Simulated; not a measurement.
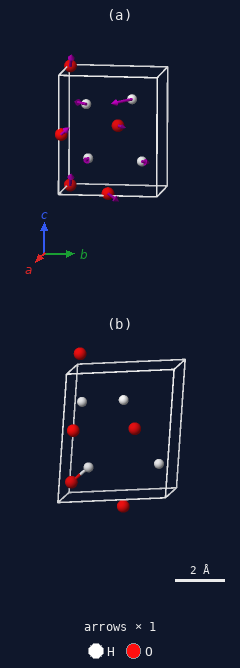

The structure of crystalline HO (built on the CuAu (L1_0)_123 type) (coarse preliminary run) before (top) and after (bottom) a relaxation, at one scale. The purple arrows give the displacements (the part carried along by the change of the cell is left out), at their true length.

The picture is a ball-and-stick view of the cell of the calculation, seen slightly off an axis.

Theory: DFT PBE, scalar-relativistic, plane waves, PAW. Settings: plane-wave cutoff 420 eV; k-point mesh 12 × 6 × 6; occupations gaussian; smearing width 0.1 eV; no spin polarisation; cell and atoms relaxed; force threshold 0.015 eV/Å; at most 120 steps.

Question: Summarise the run.

Answer: The run was cut off at its time limit before it had confirmed the relaxation, so the last structure need not be the relaxed one. An H atom moves most relative to the cell: 0.99 Å along [2 −1 0]. Largest moves by element: H 0.99 Å, O 0.75 Å. The drawn cell changes as follows: a 2.094 → 2.081 Å (−0.6 %), b 4.162 → 4.557 Å (+9.5 %), c 5.061 → 5.504 Å (+8.8 %), α 88.9° → 81.3°, β 90.7° → 88.9°, γ 91.0° → 92.3°; the volume changes by +16.9 %. Near-neighbour distances that change, for instance: H–O 1.774 → 0.988 Å, H–O 1.731 → 0.995 Å, H–O 1.684 → 1.003 Å, H–O 1.592 → 1.000 Å. New bonds form: H–O (1.59 → 1.00 Å), H–O (1.68 → 1.00 Å), H–O (1.73 → 0.99 Å), H–O (1.77 → 0.99 Å). The space group stays P1 (No. 1). Over 7 geometry steps the energy falls by 1269 meV per atom. Largest force component: 2 eV/Å at the start, 0.59 eV/Å at the end. The pressure goes from −1.96 to −2.05 GPa.

Limits of the set-up: layers or molecules are held without a dispersion correction, so any spacing between them is unreliable.

The PBE cell relaxation behind this (8 atoms in its input) was stopped at its time limit after 3.2 min of wall time on one thread of Arm Neoverse V1, with a peak memory of 0.48 GiB. The command was `dft run input.yaml --threads 1 --pin off --max-ram 2560MiB --backend cpu --events-out ev --progress --plain --runs-dir out`. The host was shared with other jobs. The program was a development build.
